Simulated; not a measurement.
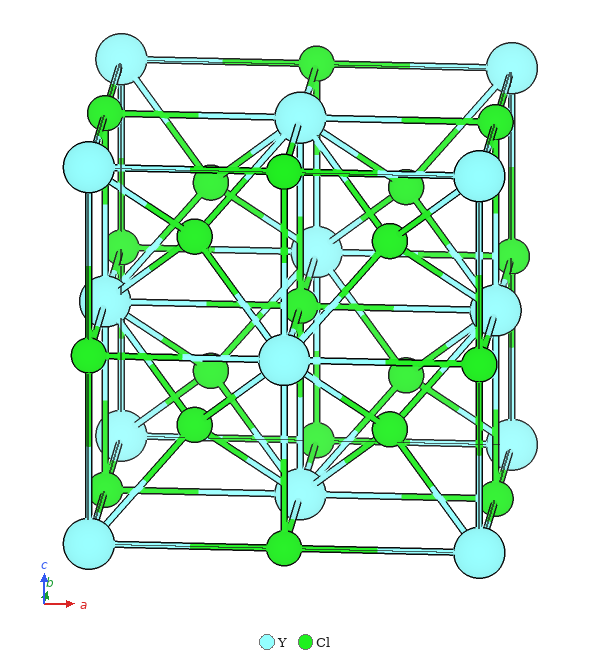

Shown here is a ball-and-stick view of the crystal, taken from a general direction. The lines enclose the conventional unit cell; boundary atoms appear with their images.

YCl$_{3}$, space group Fm-3m (No. 225), a = 6.93 Å, b = 6.93 Å, c = 6.93 Å, α = 90.00°, β = 90.00°, γ = 90.00°.

Run with DFT PBE, scalar-relativistic, plane waves, PAW and these settings: a basis cut at 420 eV, k-points about 0.16 Å⁻¹ apart, Gaussian smearing of 0.05 eV, no spin polarisation.

Question: What does the calculation say: metal or gapped?

Answer: A semiconductor at this level, with a gap of 2.17 eV, indirect; the smallest direct gap is 2.76 eV.

Question: State the hydrostatic pressure.

Answer: The computed pressure is -0.1 GPa, close to zero.

The structure was taken from a structure type filled with these elements by a generator (whether the compound takes this form wasn't checked). Earlier steps of the study may have refined or changed the cell and positions. It was run through an electronic-structure code as a DFT input.

Cost: a run of the PBE single point behind this (4 atoms in its input) took 18 s on 2 threads of Arm Neoverse V1, with a peak memory of 0.44 GiB. Command: `dft run input.yaml --threads 2 --pin off --max-ram 2662MiB --backend cpu --events-out ev --progress --plain --runs-dir out`. The host was shared, and the program was a development build.
